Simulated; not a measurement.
System: Te₂Mo.

Computed with an electronic-structure code: relaxed lattice of one prototype by several density functionals, zero stress, symmetry kept, spin-unpolarised plane waves.

prototype 1T (CdI2) bulk; atoms in cell 3; periodic directions 3.

What does the calculation give for the volume per atom by functional? The cases: PBE-D4; PBE-D3(BJ); r2SCAN+rVV10.

PBE-D3(BJ) gives 24.406 Å³, PBE-D4 24.440 Å³ and r2SCAN+rVV10 25.797 Å³.

```csv
functional,volume per atom (Å³),lattice constant a (Å),lattice constant c (Å)
PBE-D4,24.440,3.476,7.008
PBE-D3(BJ),24.406,3.457,7.073
r2SCAN+rVV10,25.797,3.519,7.214
```

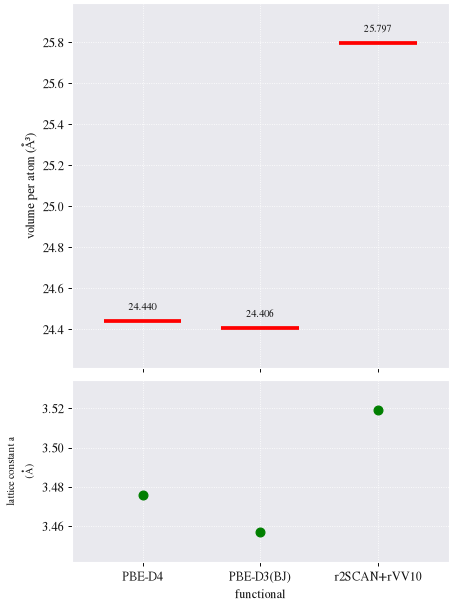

Cost: 3 timed runs behind this (inputs of 3 atoms) needed 20 to 73 s of wall time each, on 2 threads of Arm Neoverse V1. The hosts were shared, and the program was a development build.
